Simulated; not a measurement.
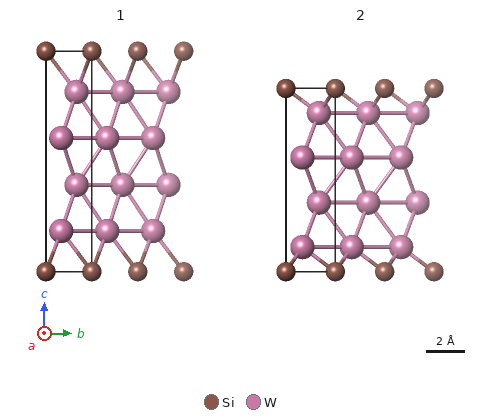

Two geometries of a crystal of SiW$_{4}$ (a generated structure, set up in P-3m1) (coarse preliminary run), drawn at one scale. One is the start of a relaxation, the other its converged end. Style: ball-and-stick. Shown: the cell of the calculation, repeated 1 × 3 × 1 with one cell outlined, along the a axis.

Theory: DFT PBE, scalar-relativistic, plane waves, PAW. Set-up: plane-wave cutoff 420 eV; k-point mesh 6 × 6 × 2; occupations gaussian; smearing width 0.1 eV; no spin polarisation; cell and atoms relaxed; force threshold 0.04 eV/Å; at most 70 steps.

Which geometry has the lower energy?

Answer. Structure 1 is the relaxed one. The largest moves relative to the cell, 0.59 Å, are those of W atoms. Si stays in place. The volume changes by +4.2 %, with a = b 3.006 → 2.797 Å (−7.0 %), c 9.667 → 11.632 Å (+20.3 %). Near-neighbour distances that change, for instance: W–W 3.121 → 4.587 Å, Si–W 2.167 → 2.686 Å, W–W 3.006 → 2.797 Å, W–W 2.947 → 2.952 Å. Bond angles that change, for instance: W–Si–W 92.1° → 117.3°, W–Si–W 87.9° → 62.7°. The space group stays P-3m1 (No. 164). The energy falls by 4.673 eV per cell of the calculation in 13 accepted moves (17 points after the start). The largest force component goes from 8.2 to 0.006 eV/Å. The pressure goes from 34.12 to 0.08 GPa. The line search rejected the trial steps at points 4, 10 of the run, counted from 0. The SCF was repeated twice at an unchanged geometry on a basis and grid sized afresh for the cell, which shifted the energy by 21.4 meV per cell of the calculation at most. Cost: 49 s on 1 thread of Arm Neoverse V1, with other jobs on the host, peak memory 0.35 GiB.
